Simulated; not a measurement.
# ZnSe: what the fields show

```cif
data_structure
_symmetry_space_group_name_H-M 'P 1'
_symmetry_Int_Tables_number 1
_cell_length_a 3.7797
_cell_length_b 3.7797
_cell_length_c 6.1319
_cell_angle_alpha 90.000
_cell_angle_beta 90.000
_cell_angle_gamma 120.000
_cell_volume 75.86
loop_
_atom_site_label
_atom_site_type_symbol
_atom_site_fract_x
_atom_site_fract_y
_atom_site_fract_z
_atom_site_occupancy
Zn1 Zn 0.00000 0.00000 0.00000 1
Zn2 Zn 0.00000 0.00000 0.50000 1
Se1 Se 0.33333 0.66667 0.25000 1
Se2 Se 0.66667 0.33333 0.75000 1
```

Space group P6₃/mmc; started from the NiAs prototype, which need not be the ambient phase; computed pressure about 2 GPa in this cell.

Method: DFT, PBE, plane waves, PAW.

The density is the valence pseudo-density of a PAW calculation; it isn't the true density close to the nuclei.

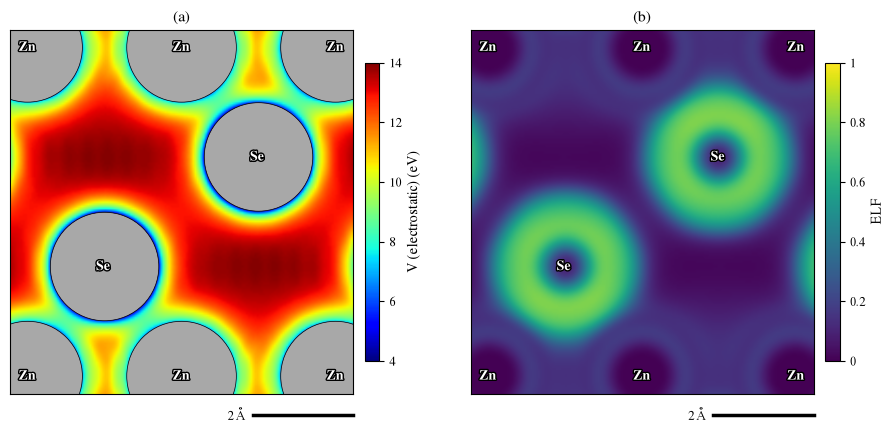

Figure 1. (a) electrostatic potential (local pseudopotential plus Hartree) felt by an electron; (b) electron localisation function on the (110) plane of the conventional cell. Grey discs cover the atomic cores in the potential map.

### Describe what can be read from this map.

The section cuts through Zn and Se sites. Zn–Se (2.67 Å): the ELF is about 0.50 at the midpoint and 0.15 at its lowest between the atoms. Outside the cores the potential energy rises away from the atoms and is highest about 2.2 Å from the nearest atoms; its zero is arbitrary.

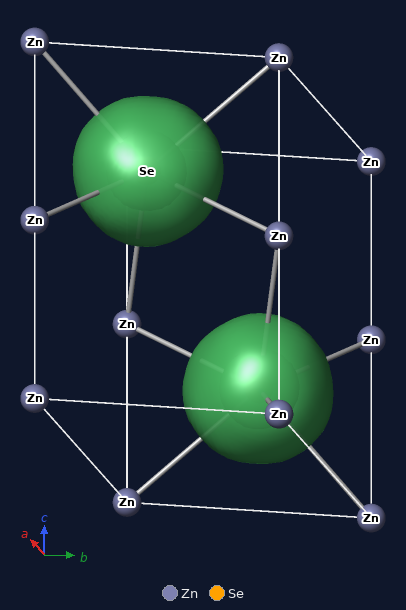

Figure 2. Isosurface of the electron localisation function at 0.7 (green), seen at an oblique angle. Only the valence region is drawn (cores and ρ < 0.01 e/Å³ removed). Sticks mark near contacts.

### Describe the localisation domains.

The ELF exceeds this value in two regions wrapped around Se (the valence shell of each), counted in one cell of 4 atoms. Any copies at cell faces, edges or corners count once.

Timing: the PBE band structure behind this (4 atoms in its input) took 12 s on 2 threads of Arm Neoverse N1, with a peak memory of 0.43 GiB. The command was `dft run input.yaml --threads 2 --pin off --max-ram 2211MiB --backend cpu --events-out ev --progress --plain --runs-dir out`. The host was shared, so the time is rough. The program was a development build.
